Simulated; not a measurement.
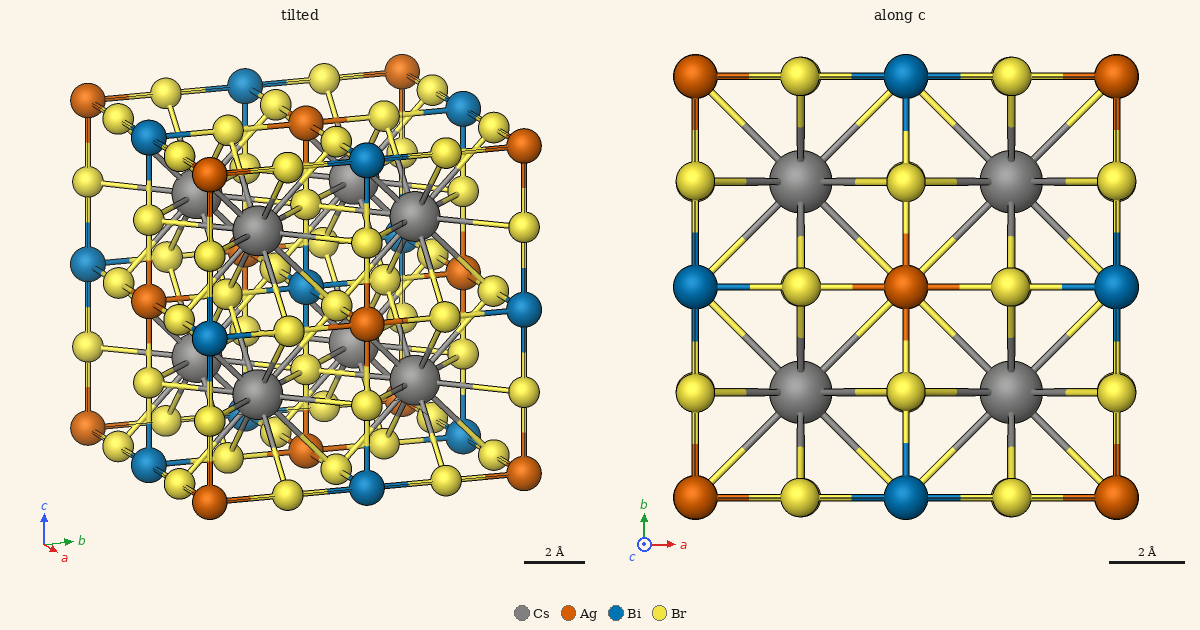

Shown here is a ball-and-stick view of the crystal, taken slightly off an axis and along the c axis. The edges of the conventional unit cell are marked.

Cs₂AgBiBr₆, double perovskite (elpasolite, K₂NaAlF₆ type), space group Fm-3m (No. 225), a = 11.345 Å, b = 11.345 Å, c = 11.345 Å, α = 90.00°, β = 90.00°, γ = 90.00°. Its origin is a structure type filled with these elements by a generator (whether the compound takes this form wasn't checked). Earlier steps of the study may have refined or changed the cell and positions. The program was used for an electronic-structure calculation on it.

This one geometry was computed with an electronic-structure code (DFT, plane waves, PAW) at six levels of theory: PBE with spin-orbit coupling, dielectric-dependent PBE0 (fraction 1/eps_inf of PBE), PBE, PBE0, LC-wPBE and LDA. It was relaxed beforehand with r2SCAN.

> Which level gives the highest pressure at this volume, and what does that say about its equilibrium volume?

Highest: PBE with spin-orbit coupling (0.9 GPa), dielectric-dependent PBE0 (fraction 1/eps_inf of PBE) (0.6 GPa), PBE (0.8 GPa) and PBE0 (0.4 GPa), which points to the largest equilibrium volume. Lowest, with the smallest volume: LDA (-2.3 GPa). Levels within 0.5 GPa of each other can't be told apart.

> How does the band gap change with the level of theory?

PBE with spin-orbit coupling: a gap of 1.05 eV, indirect; LDA: a gap of 1.12 eV, indirect; PBE: a gap of 1.28 eV, indirect; dielectric-dependent PBE0 (fraction 1/eps_inf of PBE): a gap of 2.49 eV, indirect; PBE0: a gap of 2.82 eV, indirect; LC-wPBE: a gap of 6.59 eV, indirect.

> Collect the results in a table.

| level | cutoff (eV) | k-mesh of the run's cell | gap (eV) | pressure (GPa) |
| --- | --- | --- | --- | --- |
| PBE with spin-orbit coupling | 420 | 4×4×4 | 1.05 | 0.9 |
| dielectric-dependent PBE0 (fraction 1/eps_inf of PBE) | 420 | 2×2×2 | 2.49 | 0.6 |
| PBE | 420 | 4×4×4 | 1.28 | 0.8 |
| PBE0 | 420 | 2×2×2 | 2.82 | 0.4 |
| LC-wPBE | 420 | 2×2×2 | 6.59 | -0.3 |
| LDA | 420 | 4×4×4 | 1.12 | -2.3 |

Gaps are taken on the k-mesh, the band path or extra points of each run.

Timing: 6 timed runs behind this (inputs of 10 atoms) took 4.3 s to 2.1 min of wall time each (median 41 s), on 4 threads of Arm Neoverse V2. For example: LDA single point, 4.3 s; PBE band structure, 9.5 s; LC-wPBE single point, 38 s; PBE0 single point, 85 s. Launch command: `dft run input.yaml --threads 4 --pin off --max-ram 7372MiB --backend cpu --events-out ev --progress --plain --runs-dir out`. The times give a sense of scale, and aren't a controlled comparison. The hosts were shared, and the program was a development build.
